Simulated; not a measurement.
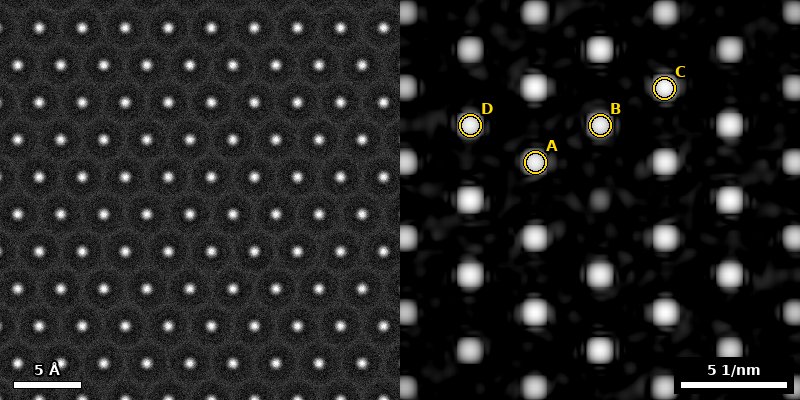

HRTEM-like image of a crystal. Simulated in the weak-phase-object approximation with neutral-atom potentials: 300 kV, Cs = −13 µm, defocus +61 Å (negative is underfocus), defocus spread 8 Å, aperture 1.52 1/Å. Shot noise was added.

The right panel is the modulus of the image's Fourier transform on a logarithmic scale.

### Which lattice spacings do the marked spots stand for, and what angle do A and B enclose?

A: 2.8 Å, B: 2.8 Å, C: 1.6 Å, D: 1.4 Å; A and B enclose about 60°.

The crystal is Ba (Pm-3m, No. 221) along [111]; the spots are (1 0 -1), (1 -1 0), (1 -2 1) and (2 0 -2). Atomic positions: the input geometry of an electronic-structure calculation (not necessarily at equilibrium); the starting structure was generated, so it need not be a known form of this composition.

Run time: the calculation behind this took 2.7 s (wall time) on one thread of Intel Xeon Platinum 8259CL (Skylake/Cascade Lake). The host was shared with other jobs. The program was a development build.
